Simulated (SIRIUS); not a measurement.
# SiS2 (P1) in SIRIUS: single point with PBE

Aim: the single point of SiS2 with PBE.

Program: SIRIUS 7.10.0. These are calculated values, not measurements. Logs are shortened: lines on timing, memory, paths and dates and some standing lists are left out, and cuts for length are marked. The log counts tension as positive stress, the text compression.

### Step 1. The cell of the first run

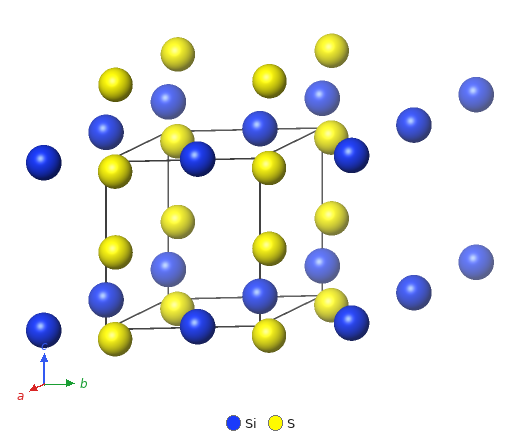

The structure, seen slightly off an axis (silicon blue, sulfur yellow).

The cell was built by a generator and needn't be a form met in nature.

### Step 2. Single point, PBE (atoms moved at random, drawn with an rms of 0.05 Å)

Contents of sirius.json:

```json
{
  "control": {
    "processing_unit": "cpu",
    "verbosity": 2,
    "num_bands_to_print": 15,
    "print_forces": true,
    "print_stress": true
  },
  "parameters": {
    "electronic_structure_method": "pseudopotential",
    "xc_functionals": ["XC_GGA_X_PBE", "XC_GGA_C_PBE"],
    "gk_cutoff": 7.3,
    "pw_cutoff": 14.6,
    "ngridk": [7, 7, 6],
    "shiftk": [0, 0, 0],
    "smearing": "fermi_dirac",
    "smearing_width": 0.0018374661,
    "num_bands": 15,
    "num_mag_dims": 0,
    "num_dft_iter": 100,
    "energy_tol": 1e-08,
    "density_tol": 1e-06
  },
  "iterative_solver": {
    "type": "davidson",
    "min_tolerance": 1e-09,
    "tolerance_scale": [0.1, 0.25]
  },
  "mixer": {
    "type": "anderson",
    "beta": 0.7,
    "max_history": 8
  },
  "settings": {
    "tol_ne": 1e-10,
    "pseudo_grid_cutoff": 6.5
  },
  "unit_cell": {
    "lattice_vectors": [
      [8.381186110475, 0.0, 0.0],
      [-4.190593045789, 7.258320087983, 0.0],
      [0.0, 0.0, 9.288883985786]
    ],
    "atom_coordinate_units": "lattice",
    "atom_types": ["Si", "S"],
    "atom_files": {
      "Si": "Si.json",
      "S": "S.json"
    },
    "atoms": {
      "Si": [
        [0.004219, 0.001956, 0.177689]
      ],
      "S": [
        [0.653004, 0.326125, 0.571759],
        [0.658321, 0.325423, 0.054883]
      ]
    }
  }
}
```

Potentials or basis: PseudoDojo 0.4.1 PBE standard (scalar relativistic).

Launch:

```
$ upf_to_json Si.upf
$ upf_to_json S.upf
$ OMP_NUM_THREADS=1 sirius.scf --input=sirius.json --output=out.json --task=0
```

The log of the run:

```text
[info] SIRIUS version : 7.10.0
[info] number of MPI ranks           : 1
[info] MPI grid                      : 1 1
[info] maximum number of OMP threads : 1
[fft] FFT context for density and potential
[fft] =====================================
[fft]   comm size                             : 1
[fft]   plane wave cutoff                     : 14.6
[fft]   grid size                             : 45 45 48   total : 97200
[fft]   grid limits                           : -22 22   -22 22   -23 24
[fft]   number of G-vectors within the cutoff : 14875
[fft]   local number of G-vectors             : 14875
[fft]   number of G-shells                    : 1524
[fft] FFT context for coarse grid
[fft] =====================================
[fft]   comm size                             : 1
[fft]   plane wave cutoff                     : 14.6
[fft]   grid size                             : 45 45 48   total : 97200
[fft]   grid limits                           : -22 22   -22 22   -23 24
[fft]   number of G-vectors within the cutoff : 14875
[fft]   local number of G-vectors             : 14875
[fft]   number of G-shells                    : 1524
[unit cell] lattice vectors
[unit cell]   a1 :       8.3811861105      0.0000000000      0.0000000000
[unit cell]   a2 :      -4.1905930458      7.2583200880      0.0000000000
[unit cell]   a3 :       0.0000000000      0.0000000000      9.2888839858
[unit cell] reciprocal lattice vectors
[unit cell]   b1 :       0.7496773397      0.4328264128     -0.0000000000
[unit cell]   b2 :       0.0000000000      0.8656528275      0.0000000000
[unit cell]   b3 :       0.0000000000     -0.0000000000      0.6764198279
[unit cell] unit cell volume :       565.07375884 [a.u.^3]
[unit cell] 1/sqrt(omega)    :         0.04206757
[unit cell] MT volume        :         0.00000000 ( 0.00%)
[unit cell] IT volume        :       565.07375884 (100.00%)
[unit cell] number of atom types : 2
[unit cell] type id : 0 symbol : Si mt_radius :  15.090000 num_atoms : 1
[unit cell] type id : 1 symbol :  S mt_radius :  11.450000 num_atoms : 2
[unit cell] total number of atoms : 3
[unit cell] number of symmetry classes : 3
[unit cell] number of PAW atoms : 0
[unit cell] atom id  type id  class id             position                      vector_field
[unit cell] ------------------------------------------------------------------------------------------
[unit cell]      0        0        0      0.00422   0.00196   0.17769      0.00000   0.00000   0.00000
[unit cell]      1        1        1      0.65300   0.32612   0.57176      0.00000   0.00000   0.00000
[unit cell]      2        1        2      0.65832   0.32542   0.05488      0.00000   0.00000   0.00000
[unit cell] atom id         position (Cartesian, a.u.)
[unit cell] ---------------------------------------------
[unit cell]      0       0.027163    0.014197    1.650533
[unit cell]      1       4.106291    2.367120    5.311003
[unit cell]      2       4.153795    2.362024    0.509802
[unit cell] class id : 0 atom id : 0
[unit cell] class id : 1 atom id : 1
[unit cell] class id : 2 atom id : 2
[unit cell] minimum bond length:     4.487937
[unit cell] total number of pseudo wave-functions: 12
[sym] space group number   : 1
[sym] international symbol : P1
[sym] Hall symbol          : P 1
[sym] space group transformation matrix :
[sym]   0.0000 -1.0000  0.0000
[sym]  -1.0000  0.0000  0.0000
[sym]   0.0000  0.0000 -1.0000
[sym] space group origin shift :
[sym]   0.0000  0.0000  0.0000
[sym] number of space group operations  : 1
[sym] number of magnetic group operations : 1
[sym] metric tensor error: 0.0000e+00
[sym] rotation matrix error: 3.3307e-16
[sym] symmetry operations
[... list of symmetry operations ...]
[atom type] label          : Si
[atom type] --------------------------------------------------------------------------------
[... 207 lines left out ...]
[find] Free energy (E-TS)             :     -26.23526066 (Ha),     -52.47052132 (Ry)
[find] band gap (eV)                  :       0.00000000
[find] Efermi                         :       0.09826963
[find] iteration : 3, RMS : 7.984191732814e-04, energy difference : -2.164865366183e-03
[find] Hartree energy of density residual : 8.082369978412e-04
[find] | SCF iteration   4 out of 100|
[diagonalize] iterative solver tolerance (occupied, empty): 8.26672e-06 8.26672e-06
[... 47 lines left out ...]
[find] Free energy (E-TS)             :     -26.23578372 (Ha),     -52.47156743 (Ry)
[find] band gap (eV)                  :       0.00000000
[find] Efermi                         :       0.09912153
[find] iteration : 9, RMS : 8.127789004013e-07, energy difference : -5.899243404883e-08
[find] Hartree energy of density residual : 1.135520474207e-09
[find] | SCF iteration  10 out of 100|
[diagonalize] iterative solver tolerance (occupied, empty): 2.01824e-09 2.01824e-09
[diagonalize] average number of iterations: 3.30405
[find] Total energy                   :     -26.23534338 (Ha),     -52.47068676 (Ry)
[find] Free energy (E-TS)             :     -26.23578372 (Ha),     -52.47156744 (Ry)
[find] band gap (eV)                  :       0.00000000
[find] Efermi                         :       0.09912614
[find] iteration : 10, RMS : 1.367846643358e-07, energy difference : -3.631298994833e-08
[find] Hartree energy of density residual : 5.701859261329e-12
[find] bands are converged : true
[find] iterative solver converged : true
[find] +------------------------------+
[find] | SCF iteration  11 out of 100|
[find] +------------------------------+
[diagonalize] iterative solver tolerance (occupied, empty): 1e-09 1e-09
[diagonalize] average number of iterations: 2.08784
[diagonalize] Lowest band energies
[diagonalize] ik:    0   -0.419460   -0.266903   -0.136027   -0.056582   -0.034027   -0.025715    0.106177    0.107936    0.163822    0.172295    0.174594    0.292404    0.320237    0.358977    0.365256
[diagonalize] ik:    1   -0.417412   -0.265686   -0.139367   -0.089461   -0.030688    0.003678    0.094647    0.106716    0.161020    0.177125    0.183909    0.293391    0.332482    0.355264    0.359666
[diagonalize] ik:    2   -0.412535   -0.262701   -0.156208   -0.107660   -0.040037    0.034041    0.074459    0.103844    0.156300    0.196152    0.209014    0.294964    0.335170    0.355109    0.378495
[diagonalize] ik:    3   -0.408303   -0.259925   -0.174023   -0.109317   -0.046522    0.041160    0.061628    0.101447    0.153872    0.227267    0.235895    0.295828    0.337721    0.366490    0.370065
[diagonalize] ik:    4   -0.417503   -0.265728   -0.138633   -0.086245   -0.037146    0.005442    0.096682    0.105207    0.156472    0.179461    0.186607    0.293354    0.332532    0.354468    0.360205
[diagonalize] ...
[diagonalize] ik:  143   -0.379314   -0.330466   -0.165793   -0.058118    0.006996    0.039992    0.051974    0.089803    0.112339    0.189566    0.195428    0.281178    0.343522    0.385930    0.439864
[diagonalize] ik:  144   -0.379819   -0.330791   -0.165848   -0.048108    0.003616    0.046789    0.051316    0.086042    0.092697    0.183754    0.216039    0.277177    0.355201    0.371388    0.445974
[diagonalize] ik:  145   -0.381165   -0.331562   -0.161746   -0.036227    0.002723    0.043173    0.058183    0.071675    0.088865    0.178020    0.223076    0.263864    0.353966    0.394114    0.438583
[diagonalize] ik:  146   -0.382346   -0.332197   -0.154624   -0.044949    0.009241    0.047137    0.052227    0.083228    0.090245    0.180692    0.191563    0.264386    0.353029    0.395965    0.435589
[diagonalize] ik:  147   -0.382440   -0.332212   -0.153647   -0.045833    0.009145    0.047843    0.051771    0.082189    0.090136    0.180667    0.191711    0.264632    0.353364    0.396534    0.435595
[find] Charges and magnetic moments
[find] --------------------------------------------------------------------------------
[find] total charge          : 16.000000
[find] Energy
[find] --------------------------------------------------------------------------------
[find] valence_eval_sum               :      -1.52591471
[find] <rho|V^{XC}>                   :      -7.38069060
[find] <rho|E^{XC}>                   :      -7.65820409
[find] <mag|B^{XC}>                   :       0.00000000
[find] <rho|V^{H}>                    :       9.16961540
[find] one-electron contribution      :      -3.31483952 (Ha),      -6.62967904 (Ry)
[find] hartree contribution           :       4.58480770
[find] xc contribution                :      -7.65820409
[find] ewald contribution             :     -19.84710889
[find] PAW contribution               :       0.00000000
[find] smearing (-TS)                 :      -0.00044034
[find] SCF correction                 :       0.00000141
[find] Total energy                   :     -26.23534338 (Ha),     -52.47068676 (Ry)
[find] Free energy (E-TS)             :     -26.23578372 (Ha),     -52.47156744 (Ry)
[find] band gap (eV)                  :       0.00000000
[find] Efermi                         :       0.09912610
[find] iteration : 11, RMS : 6.452739582226e-08, energy difference : -4.423270638654e-10
[find] Hartree energy of density residual : 2.454492717581e-12
[find] bands are converged : true
[find] iterative solver converged : true
[find] converged after 12 SCF iterations!
[find] Charges and magnetic moments
[find] --------------------------------------------------------------------------------
[find] total charge          : 16.000000
[find] Energy
[find] --------------------------------------------------------------------------------
[find] valence_eval_sum               :      -1.52591471
[find] <rho|V^{XC}>                   :      -7.38069060
[find] <rho|E^{XC}>                   :      -7.65820409
[find] <mag|B^{XC}>                   :       0.00000000
[find] <rho|V^{H}>                    :       9.16961540
[find] one-electron contribution      :      -3.31483952 (Ha),      -6.62967904 (Ry)
[find] hartree contribution           :       4.58480770
[find] xc contribution                :      -7.65820409
[find] ewald contribution             :     -19.84710889
[find] PAW contribution               :       0.00000000
[find] smearing (-TS)                 :      -0.00044034
[find] SCF correction                 :       0.00000141
[find] Total energy                   :     -26.23534338 (Ha),     -52.47068676 (Ry)
[find] Free energy (E-TS)             :     -26.23578372 (Ha),     -52.47156744 (Ry)
[find] band gap (eV)                  :       0.00000000
[find] Efermi                         :       0.09912610
[ground_state] === stress tensor components [kbar] ===
[ground_state] === stress_kin ===
[ground_state] -3121.670274    9.406796    2.971928
[ground_state]     9.406796-3137.828054    0.872058
[ground_state]     2.971928    0.872058-2893.826957
[ground_state] === stress_har ===
[ground_state]  -295.409999  -30.295804   -2.581383
[ground_state]   -30.295804 -243.052446    0.727798
[ground_state]    -2.581383    0.727798-1848.653923
[ground_state] === stress_ewald ===
[ground_state]  4378.816036  -95.628348   -5.145626
[ground_state]   -95.628348 4554.305661    7.519256
[ground_state]    -5.145626    7.519256 1400.432421
[ground_state] === stress_vloc ===
[ground_state]   620.931728  120.308006    6.034324
[ground_state]   120.308006  402.732634   -8.324449
[ground_state]     6.034324   -8.324449 4820.079844
[ground_state] === stress_xc ===
[ground_state]  -104.905739   -0.450270   -0.089858
[ground_state]    -0.450270 -104.053891    0.011157
[ground_state]    -0.089858    0.011157 -113.346464
[ground_state] === stress_core ===
[ground_state]  1187.163970   -0.026974   -0.119711
[ground_state]    -0.026974 1187.154460   -0.077874
[ground_state]    -0.119711   -0.077874 1177.342127
[ground_state] === stress_nonloc ===
[ground_state] -2601.851258    0.337534    1.177921
[ground_state]     0.337534-2601.882973    0.749814
[ground_state]     1.177921    0.749814-2492.875463
[ground_state] === stress_us_nl ===
[ground_state] -2601.851258    0.337534    1.177921
[ground_state]     0.337534-2601.882973    0.749814
[ground_state]     1.177921    0.749814-2492.875463
[ground_state] === stress_total ===
[ground_state]    63.074464    3.650941    2.247594
[ground_state]     3.650941   57.375391    1.477760
[ground_state]     2.247594    1.477760   49.151584
[ground_state] ==== total Forces in Ha/bohr =====
[ground_state] atom:    0, force:       0.0008430      0.0002399      0.0175832
[ground_state] atom:    1, force:      -0.0007442     -0.0005839     -0.0093877
[ground_state] atom:    2, force:      -0.0000991      0.0003443     -0.0081958
[ground_state] ==== ultrasoft contribution from Qij =====
[ground_state] atom:    0, force:       0.0000000      0.0000000      0.0000000
[ground_state] atom:    1, force:       0.0000000      0.0000000      0.0000000
[ground_state] atom:    2, force:       0.0000000      0.0000000      0.0000000
[ground_state] ==== non-local contribution from Beta-projector =====
[ground_state] atom:    0, force:       0.0067306      0.0065756     -0.0039952
[ground_state] atom:    1, force:      -0.0031483     -0.0033570      0.0250202
[ground_state] atom:    2, force:      -0.0049740     -0.0036084     -0.0303082
[ground_state] ==== contribution from local potential =====
[ground_state] atom:    0, force:       0.0365912      0.0312052     -0.0794122
[ground_state] atom:    1, force:       0.0063856     -0.0081892     -0.0970083
[ground_state] atom:    2, force:      -0.0415675     -0.0225574      0.1851948
[ground_state] ==== contribution from core density =====
[ground_state] atom:    0, force:      -0.0003395     -0.0003344      0.0000861
[ground_state] atom:    1, force:       0.0001518      0.0001536     -0.0011481
[ground_state] atom:    2, force:       0.0001700      0.0001126      0.0015706
[ground_state] ==== Ewald forces from ions =====
[ground_state] atom:    0, force:      -0.0421393     -0.0372065      0.1009048
[ground_state] atom:    1, force:      -0.0041333      0.0108088      0.0637484
[ground_state] atom:    2, force:       0.0462726      0.0263977     -0.1646531
[~DFT_ground_state] local op. applied: 74419
[~DFT_ground_state] evp. work count: 21700.6
[~DFT_ground_state] number of iterative solver steps: 8112
```

Run time: 4 min. Hardware: 1 thread of Arm Neoverse V2, shared host; peak memory 1.2 GiB.

What came out:

* Free energy: -713.9120 eV
* Pressure: -5.7 GPa
* Largest force: 0.905 eV/Å
* Band gap on the k mesh: none (metal or under the smearing width)

Forces on the atoms (eV/Å):
```
Si   0.043  0.012  0.904
S   -0.038 -0.030 -0.483
S   -0.005  0.018 -0.421
```

Stress tensor (GPa, compression positive):
```
-6.31 -0.37 -0.22
-0.37 -5.74 -0.15
-0.22 -0.15 -4.92
```
